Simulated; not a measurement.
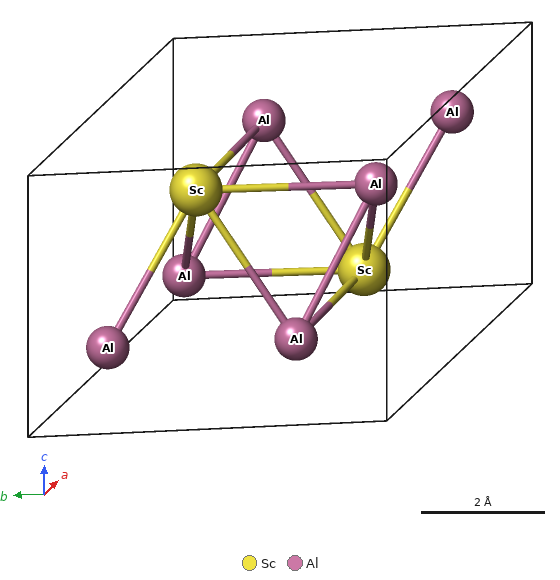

Lattice vibrations of a crystal of ScAl$_{3}$ (a generated structure), space group P6₃/mmc (No. 194), at the zone centre. A ball-and-stick model of the cell of the calculation, seen from a free direction.

Method: DFT PBE, scalar-relativistic, plane waves, PAW.

Input
```yaml
crystal:
  lattice:
    - [5.8756156611, 0.0, 0.0]
    - [-2.9378078306, 5.0884324254, 0.0]
    - [0.0, 0.0, 4.6804787226]
  atoms:
    - { symbol: Sc, position: [0.6666666667, 0.3333333333, 0.25] }
    - { symbol: Sc, position: [0.3333333333, 0.6666666667, 0.75] }
    - { symbol: Al, position: [0.8416445779, 0.1583554221, 0.75] }
    - { symbol: Al, position: [0.3167108442, 0.1583554221, 0.75] }
    - { symbol: Al, position: [0.8416445779, 0.6832891558, 0.75] }
    - { symbol: Al, position: [0.1583554221, 0.8416445779, 0.25] }
    - { symbol: Al, position: [0.6832891558, 0.8416445779, 0.25] }
    - { symbol: Al, position: [0.1583554221, 0.3167108442, 0.25] }
basis:
  ecutwfc: 420
kpoints:
  mp_grid: { grid: [6, 6, 8] }
hamiltonian:
  xc: pbe
scf:
  occupations: { method: fermi_dirac, width: 0.15 }
output:
  eigenvalues: true
phonons:
  method: dfpt
  eigenvectors: true
  qmesh: [1, 1, 2]
  temperatures: { t_max: 1000, t_step: 100 }
  qpath:
    path:
      - [[0.0, 0.0, 0.0], [0.5, 0.0, 0.0], [0.33333333, 0.33333333, 0.0], [0.0, 0.0, 0.0], [0.0, 0.0, 0.5], [0.5, 0.0, 0.5], [0.33333333, 0.33333333, 0.5], [0.0, 0.0, 0.5]]
      - [[0.5, 0.0, 0.5], [0.5, 0.0, 0.0]]
      - [[0.33333333, 0.33333333, 0.5], [0.33333333, 0.33333333, 0.0]]
    npoints: 8
```

Launched with:
```bash
dft run input.yaml --threads 1 --pin off --max-ram 2560MiB --backend cpu --events-out ev --progress --plain --runs-dir out
```

The frequencies depend somewhat on the k-mesh and the smearing.

### Give the spectrum at this point.

The calculation's cell holds 8 atoms, so there are 21 optical modes, in 14 levels. The optical modes span 3E₂g + 2B₁g + E₁g + A₂g + 2E₁u + B₁u + A₂u + B₂u + E₂u + A₁g. No level is unstable.

| level | symmetry | frequency (cm⁻¹) | activity |
| --- | --- | --- | --- |
| 1 | E₂g | 165 | Raman-active |
| 2 | B₁g | 169 | silent |
| 3 | E₂g | 199 | Raman-active |
| 4 | E₁g | 214 | Raman-active |
| 5 | A₂g | 218 | silent |
| 6 | E₁u | 245 | infrared-active |
| 7 | B₁u | 247 | silent |
| 8 | A₂u | 248 | infrared-active |
| 9 | B₂u | 257 | silent |
| 10 | E₂u | 274 | silent |
| 11 | A₁g | 283 | Raman-active |
| 12 | E₁u | 304 | infrared-active |
| 13 | E₂g | 315 | Raman-active |
| 14 | B₁g | 318 | silent |

In this calculation the crystal has no gap, so free carriers would screen its infrared response.

The displacement patterns (one member of each degenerate set), 6 of the levels:

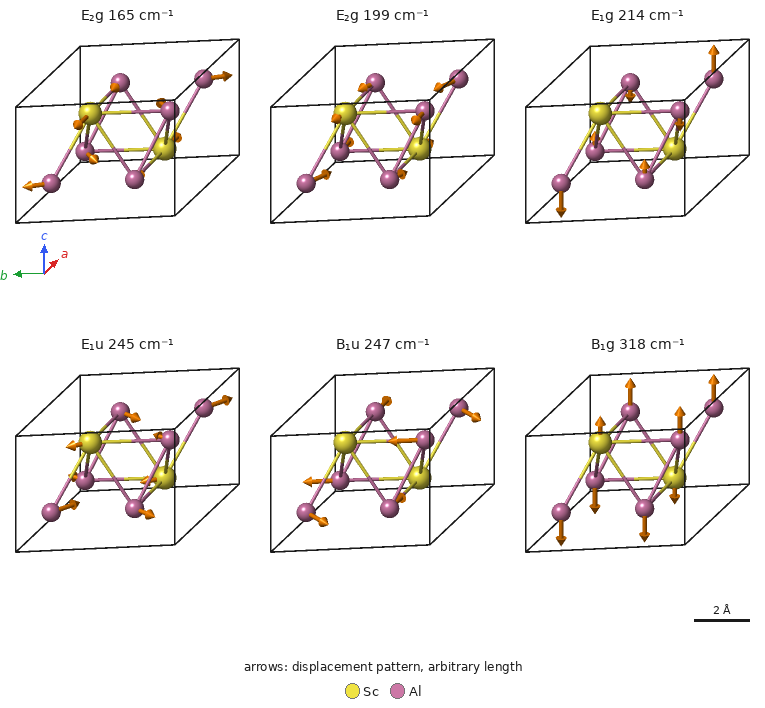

Cost: a run of the PBE phonon calculation behind this took 5.2 min of wall time on one thread of Intel Xeon Platinum 8259CL (Skylake/Cascade Lake), with a peak memory of 1.3 GiB. The host was shared, so the time is rough. The program was a development build.
